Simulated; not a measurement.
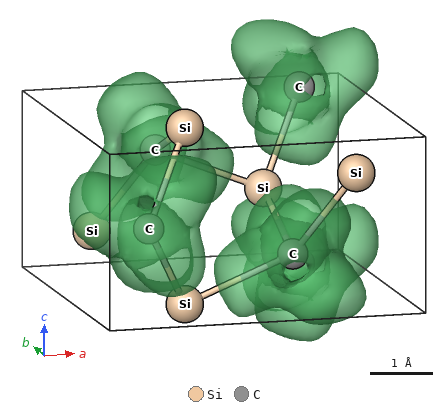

Figure 1: SiC. Isosurface of the ELF at 0.7 (green), seen at an oblique angle. Core shells and regions of very low density are left out. Sticks mark near contacts.

Space group P4₁2₁2; a structure generated by program, which may or may not match a known phase.

All numbers below come from DFT PBE, scalar-relativistic, plane waves, PAW.

Question: What do the ELF domains correspond to?

Answer: At this value the surface marks out four regions on C in which the atom's valence shell and bonds are merged, counted in one cell of 8 atoms. Any copies at cell faces, edges or corners count once. Profiles from the grid: Si–C (1.89 Å): the ELF peaks at about 0.90 between the atoms: localised, covalent bonding. Si–C (1.97 Å): the ELF peaks at about 0.90 between the atoms (a covalent bond).

Cost: the PBE cell relaxation behind this (8 atoms in its input) took 1.7 min on one thread of Arm Neoverse V1, with a peak memory of 0.44 GiB. The host was shared, so the time is rough. The program was a development build.
